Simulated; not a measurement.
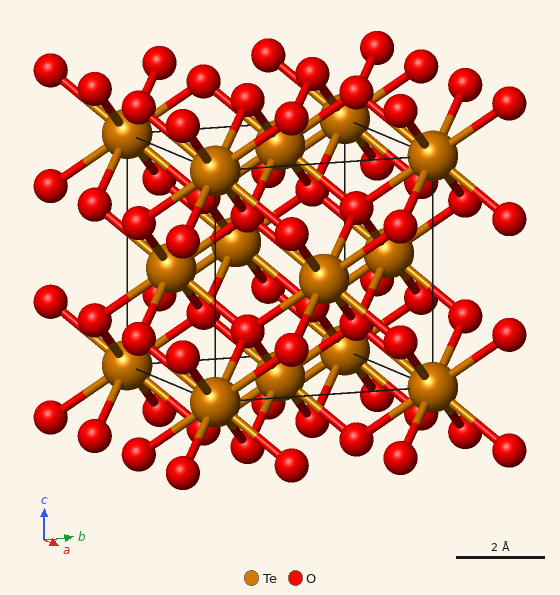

This is solid TeO2 (built on the fluorite type). A ball-and-stick model of the conventional cell (4 times the calculation's cell), seen slightly off an axis. Lengths and directions refer to the drawn axes.

Method: DFT PBE, scalar-relativistic, plane waves, PAW. Settings: plane-wave cutoff 420 eV; k-point mesh 10 × 10 × 10; occupations gaussian; smearing width 0.05 eV; no spin polarisation.

Now this is done to it. The cell is strained by −1.0 % along b and none across it (volume −0.9 %), the atoms keeping their fractional coordinates. No relaxation follows.

What is the effect?

Answer. Some distances before and after: O–Te 2.331 → 2.324 Å. The space group (tolerance 0.01 Å) goes from Fm-3m (No. 225) to I4/mmm (No. 139). Energy change: +1.3 meV per atom. The pressure goes from 0.2 to 1.7 GPa. The principal stresses (compression positive) are 3.3 GPa along b and 0.8 GPa across it. All forces vanish by symmetry.

Timing: of two timed runs behind this (PBE single point; inputs of 3 atoms), the shorter needed 1.2 s of wall time and the longer 2.2 s, on 2 threads of Arm Neoverse V1. The hosts were shared, and the program was a development build.
